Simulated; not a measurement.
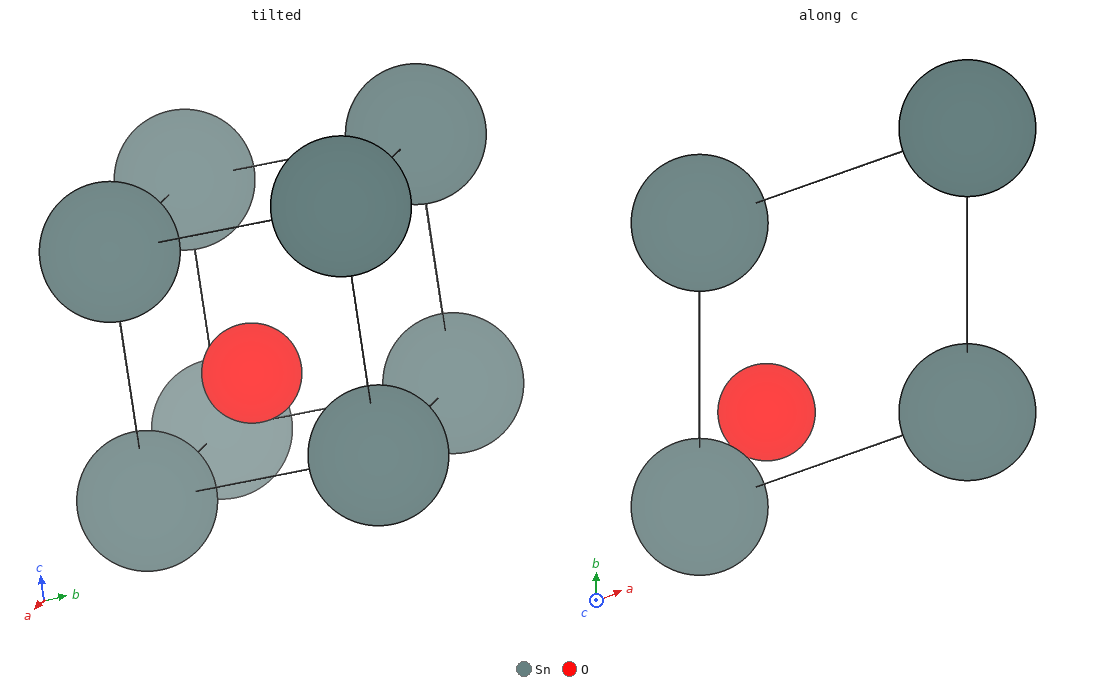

A spheres-only rendering, viewed slightly off an axis and along the c axis. Atoms at the boundary of the simulation cell (the box) are drawn once for each face, edge or corner they touch.

This input was run:
```yaml
crystal:
  lattice:
    - [0.0, 2.5728039943, 2.5728039943]
    - [2.5728039943, 0.0, 2.5728039943]
    - [2.5728039943, 2.5728039943, 0.0]
  atoms:
    - { symbol: Sn, position: [0.0, 0.0, 0.0] }
    - { symbol: O, position: [0.25, 0.25, 0.25] }
kpoints:
  mp_grid: { grid: [6, 6, 6] }
  band_path:
    path:
      - [0.0, 0.0, 0.0]
      - [-0.5, -0.5, 0.0]
      - [-0.375, -0.375, 0.25]
      - [-0.375, 0.0, 0.375]
      - [0.0, 0.0, 0.5]
      - [-0.5, -0.25, 0.25]
      - [-0.5, -0.4, 0.1]
      - [0.25, -0.5, -0.25]
      - [0.0, 0.5, 0.5]
    npoints: 1
hamiltonian:
  xc: hse06
scf:
  occupations: { method: fermi_dirac, width: 0.02 }
  n_extra_bands: 4
output:
  forces: true
  stress: true
  eigenvalues: true
```
Run as:
```sh
dft run input.yaml --threads 2 --pin off --max-ram 2211MiB --backend cpu --events-out ev --progress --plain --runs-dir out
```

Level of theory and settings: unnamed code, DFT, HSE06, plane waves, PAW, 420 eV cutoff, a 6×6×6 grid in reciprocal space, Fermi-Dirac smearing of 0.02 eV, no spin polarisation.

> How large a gap does the method give, if there is one?

No gap: in this calculation bands cross the Fermi level.

> Under what pressure is the structure?

The computed pressure is 12.5 GPa (compressed: it would expand).

The initial geometry was a structure type filled with these elements by a generator (whether the compound takes this form wasn't checked). The cell was then strained or its atoms displaced on purpose. The program was used for an electronic-structure calculation on it.

At this level of theory the cell isn't at rest (compressed, at 13 GPa), so its distances can differ from those at equilibrium, the more so the softer the solid.

Time and hardware: the HSE06 single point behind this (2 atoms in its input) took 3.6 min of wall time on 2 threads (processor not recorded). The program was a development build.
